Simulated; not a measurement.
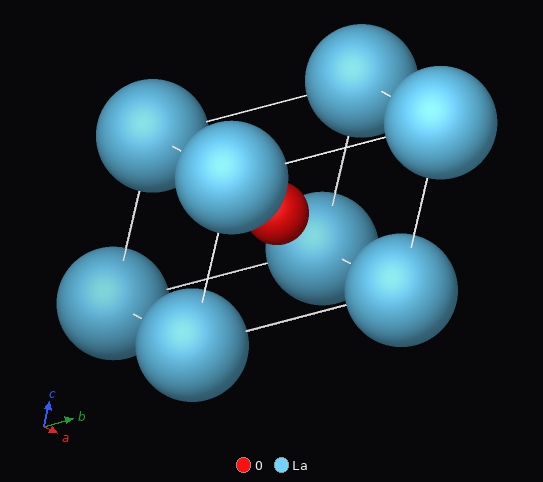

The figure gives a spheres-only picture of the atoms, viewed slightly off an axis. The wireframe shows the simulation cell.

```xyz
2
Lattice="0.0000 2.6849 2.6849 2.6849 0.0000 2.6849 2.6849 2.6849 0.0000" Properties=species:S:1:pos:R:3 pbc="T T T"
O     2.6849    2.6849    2.6849
La    0.0000    0.0000    0.0000
```

Computational set-up: unnamed code, DFT, PAW plane waves, PBE, an energy cutoff of 420 eV, an 8×8×8 k-point grid, tetrahedron occupations, no spin polarisation.

Question: What charge does Bader's analysis assign to each element?

Answer: La +1.45 e; O -1.45 e.

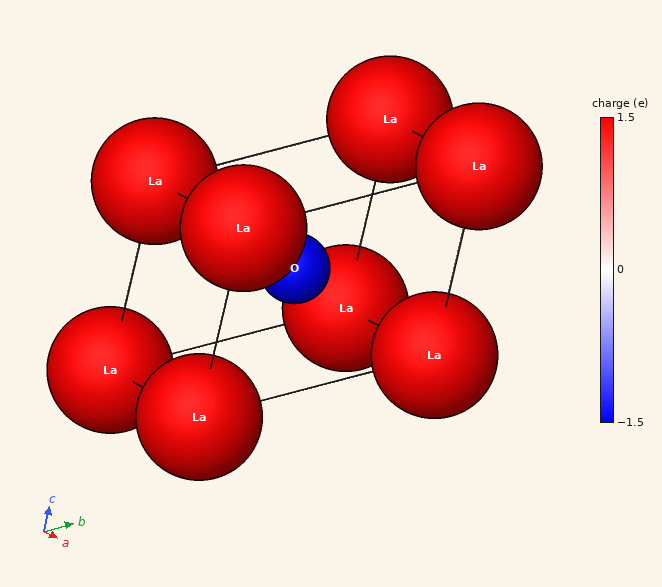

The atoms coloured by those charges.

Origin: a generated cell, made by putting these elements into a known structure type (the compound may or may not exist in this form); unrelaxed. A calculation with the program used it as input.

The run behind this (2 atoms in its input) took 5.8 s on one thread (processor not recorded). The program was a development build.
